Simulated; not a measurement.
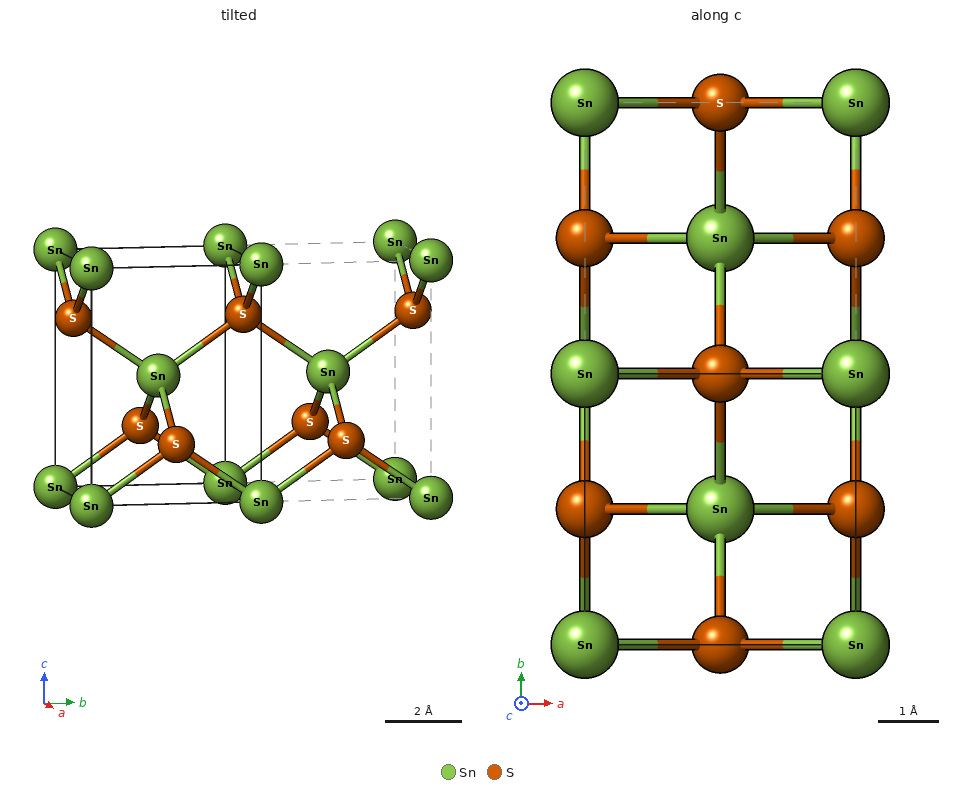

Structure drawing (ball-and-stick), viewed slightly off an axis and along the c axis. Shown are 1×2×1 repeats of the conventional unit cell, one of them outlined in solid lines.

SnS, space group I-4m2 (No. 119), a = 4.58 Å, b = 4.58 Å, c = 6.30 Å, α = 90.00°, β = 90.00°, γ = 90.00°.

Level of theory and settings: unnamed code, DFT, HSE06, plane waves, PAW, wavefunction cutoff 420 eV, k-points about 0.28 Å⁻¹ apart, Fermi-Dirac smearing of 0.02 eV, no spin polarisation.

**Is the electronic structure metallic or gapped?**

A semiconductor at this level, with a gap of 0.24 eV, indirect; the smallest direct gap is 1.03 eV.

**What pressure does the calculation give for this cell?**

The computed pressure is 1.3 GPa (compressed: it would expand).

It goes back to a structure type filled with these elements by a generator (whether the compound takes this form wasn't checked). The cell was then strained or its atoms displaced on purpose. It went into a calculation with the program.

Cost: the HSE06 single point behind this (2 atoms in its input) took 38 s on 4 threads of Arm Neoverse V2. The command was `dft run input.yaml --threads 4 --pin off --max-ram 3686MiB --backend cpu --events-out ev --progress --plain --runs-dir out`. The host was shared with other jobs. The program was a development build.
